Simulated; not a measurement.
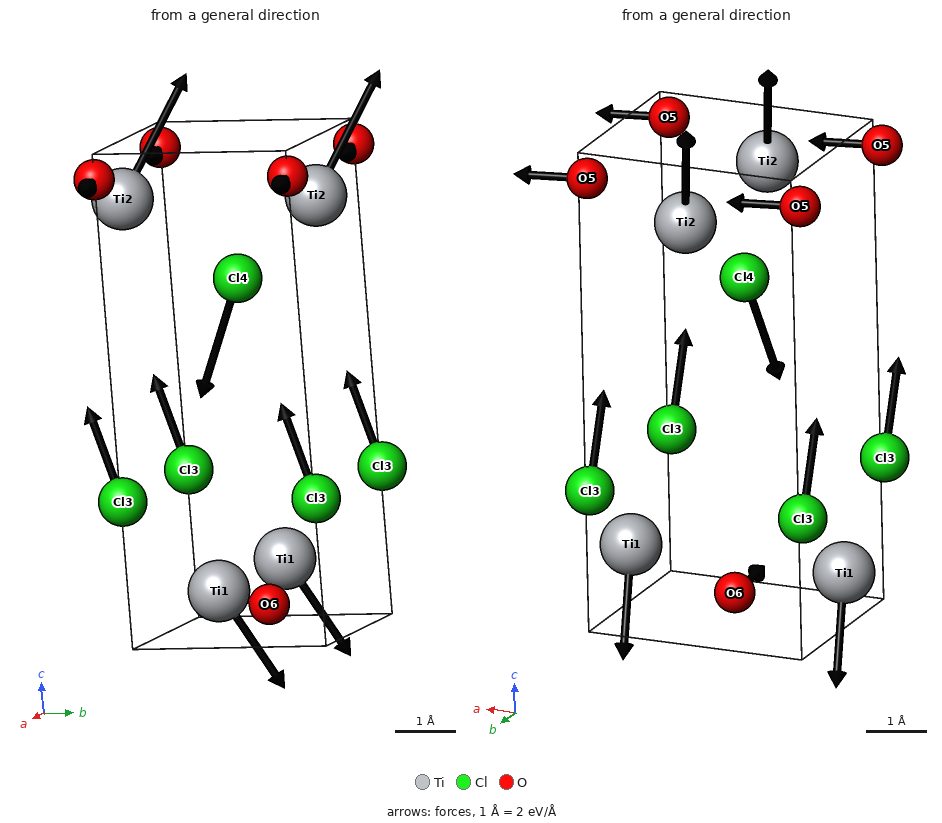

A spheres-only rendering, viewed from two general directions. One simulation cell is framed, with atoms on its boundary repeated. The arrows are the computed forces on the atoms.

System: TiClO. Level of theory: DFT, PAW plane waves, PBE+U. Settings were 420 eV cutoff, a 5×5×2 sampling of the Brillouin zone, Fermi-Dirac smearing of 0.1 eV, U_eff = 5.92 eV on Ti d, collinear spins.

> Is the structure at a minimum of the energy?

No. The atoms still feel forces of up to about 3.8 eV/Å, far above a usual threshold of 0.01 to 0.03 eV/Å.

> Which atom is pushed hardest?

Ti2 and Cl4, about 3.8 eV/Å.

> How do the mean forces compare between the elements?

Mean magnitudes: about Ti 3.4 eV/Å, Cl 3.2 eV/Å, O 1.6 eV/Å.

Shown is a known structure type with the cell strained and the atoms shaken on purpose, as it stood before any relaxation. It was the input of a calculation with the program.

The run behind this (6 atoms in its input) took 93 s of wall time on one thread (processor not recorded). The program was a development build.
